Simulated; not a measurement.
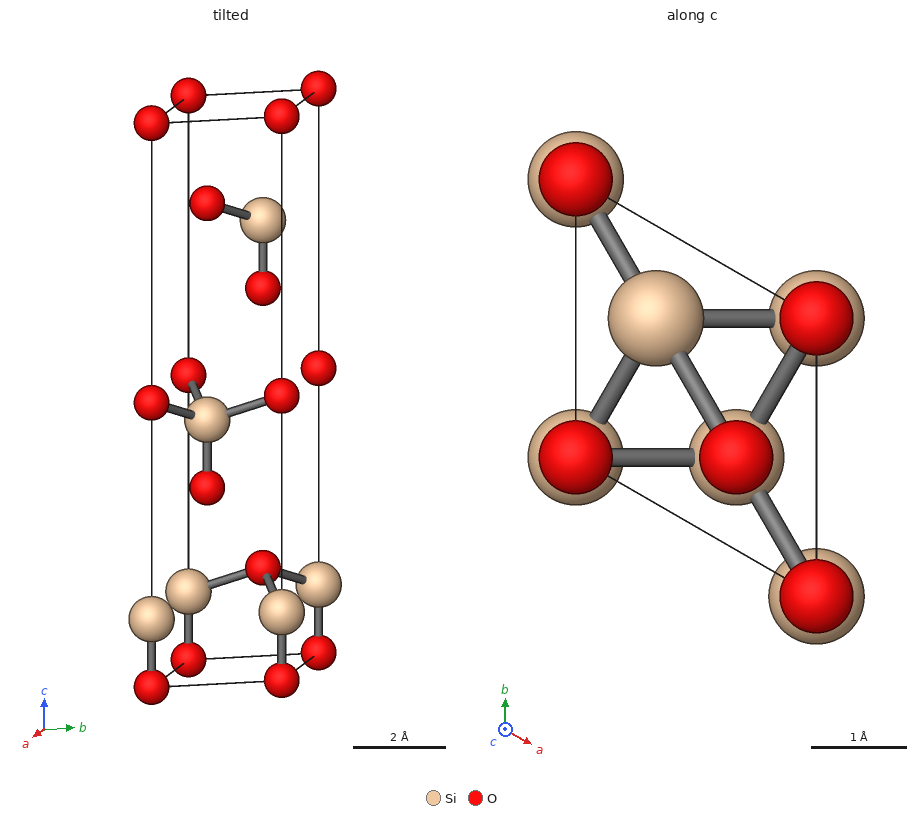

We look at a ball-and-stick model of the crystal slightly off an axis and along the c axis. The parallelepiped is the conventional unit cell. Cell: a = 2.93 Å, b = 2.93 Å, c = 12.59 Å, α = 90.00°, β = 90.00°, γ = 120.00°.

The cell started as a structure type filled with these elements by a generator (whether the compound takes this form wasn't checked). Earlier steps of the study may have refined or changed the cell and positions. An electronic-structure calculation with the program was run on it.

Give a description of the structure.

The solid is SiO$_{2}$. Space group R3m (No. 160), lattice rhombohedral (trigonal R). One cell contains 3 Si, 6 O, 9 atoms in all. Si is linked to four O in a distorted tetrahedral arrangement at about 1.5 to 1.8 Å. O takes two kinds of site: 3a with one Si at about 1.5 Å; 3a with three Si in a trigonal pyramidal arrangement at about 1.8 Å. The bonds build SiO2 layers parallel to (001).

Method used: unnamed code, DFT PBE+D3(BJ), scalar-relativistic, plane waves, PAW. It ran with wavefunction cutoff 420 eV, k-points about 0.21 Å⁻¹ apart, Gaussian smearing of 0.01 eV, no spin polarisation.

Predict the gap.

A semiconductor at this level, with a gap of 0.10 eV, direct.

State the Bader charges by element.

Si +3.09 e; O -1.65 to -1.43 e.

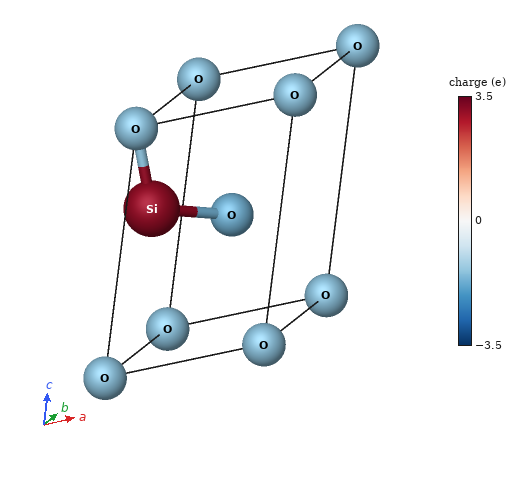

The atoms coloured by those charges. The run's cell of 3 atoms is drawn in a reduced setting, so axes and origin can differ from the first picture.

Are forces and stress small enough to call this relaxed?

Yes. The largest force is 0.01 eV/Å. The pressure is 0.0 GPa, close to zero.

Cost: the PBE+D3(BJ) single point behind this (3 atoms in its input) took 60 s (wall time) on one thread of AMD EPYC 7R43 (Zen 3), with a peak memory of 0.43 GiB. Launch command: `dft run input.yaml --threads 1 --pin off --max-ram 2560MiB --backend cpu --events-out ev --progress --plain --runs-dir out`. The host was shared, and the program was a development build.
